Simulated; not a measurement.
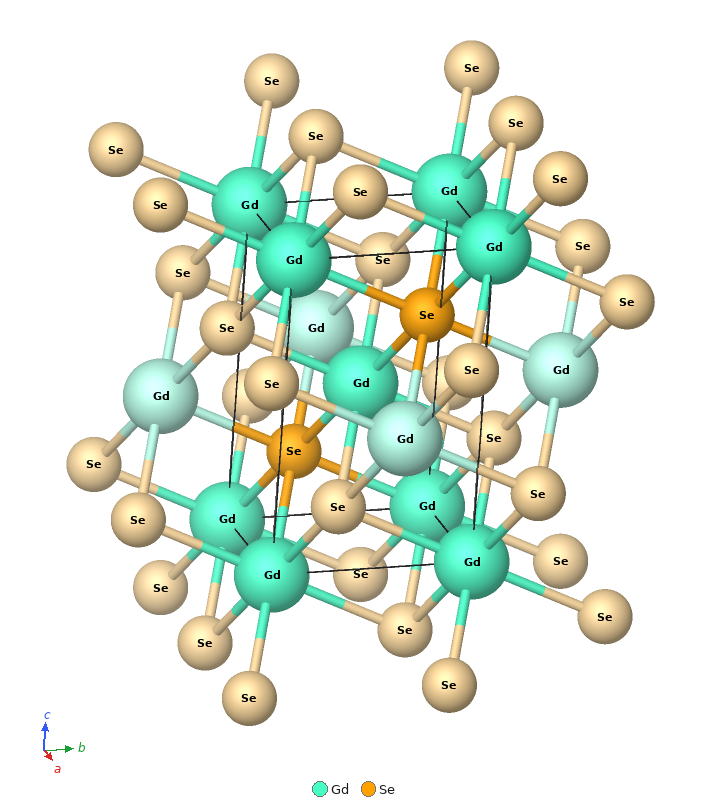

View slightly off an axis, drawn as a ball-and-stick model. Thin lines show the unit cell, with boundary atoms drawn in all their periodic places. Outside the box, the atoms bonded to those within are drawn, in fainter colours. Cell: a = 4.11 Å, b = 4.11 Å, c = 7.15 Å, α = 73.31°, β = 73.31°, γ = 60.00°.

The model was built from a structure type known for this compound. Earlier steps of the study may have refined or changed the cell and positions. A calculation with the program used it as input.

Describe the arrangement of the atoms.

Formula: GdSe. Strictly the space group is R-3m (No. 166, within 0.01 Å). It is a distorted form of a face-centred cubic structure, space group Fm-3m (No. 225) within 0.25 Å: rock salt (NaCl type). Counting shared atoms by their share gives 2 Gd, 2 Se, or 4 atoms. Each Gd has six Se in an octahedral arrangement at about 2.9 Å. Se is linked to six Gd in an octahedral arrangement at about 2.9 Å. The bonds build a three-dimensional framework.

Level of theory and settings: DFT r2SCAN, scalar-relativistic, plane waves, PAW, E_cut = 500 eV, k-points about 0.19 Å⁻¹ apart, Gaussian smearing of 0.05 eV, collinear spins.

Which atoms carry magnetic moments in this run, and how do they order?

The state reached is antiferromagnetic. Sizes: Gd 7.1 μB; net moment 0.0 μB in the run's cell of 4 atoms.

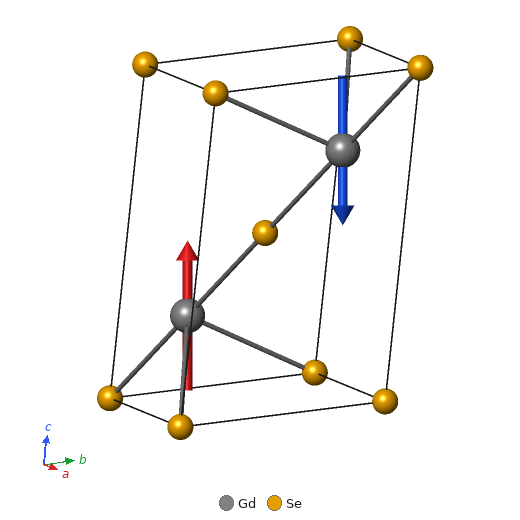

Site moments above 0.25 μB as arrows, small induced ones on non-metal atoms left out (red along the largest or up, blue against, purple across). The run's cell of 4 atoms is drawn in a reduced setting, so axes and origin can differ from the first picture.

Classify it as metallic or gapped, with the value.

A metal: bands cross the Fermi level.

What charge does Bader's analysis assign to each element?

Gd +1.56 e; Se -1.56 e.

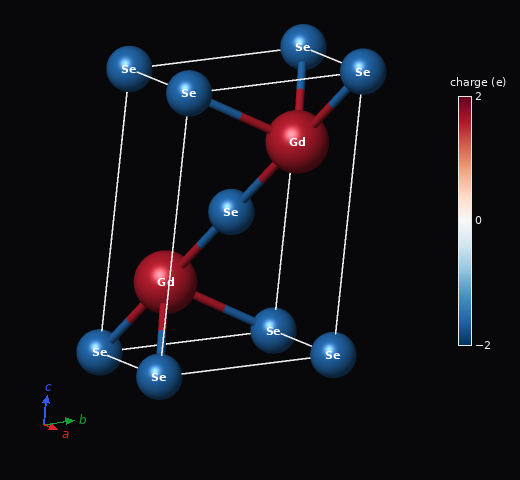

The atoms coloured by those charges. The run's cell of 4 atoms is drawn in a reduced setting, so axes and origin can differ from the first picture.

Is this an equilibrium geometry for the method given?

Yes. All forces vanish to within 0.01 eV/Å. The pressure is 0.0 GPa, close to zero.

A run of the calculation behind this (4 atoms in its input, 2 SCF iterations) needed 3.2 min on 2 threads of Intel Xeon Platinum 8488C (Sapphire Rapids), with a peak memory of 2 GiB. Command: `dft run input.yaml --threads 2 --pin off --max-ram 3072MiB --backend cpu --events-out ev --progress --plain --runs-dir out`. The host was shared, so the time is rough. The program was a development build.
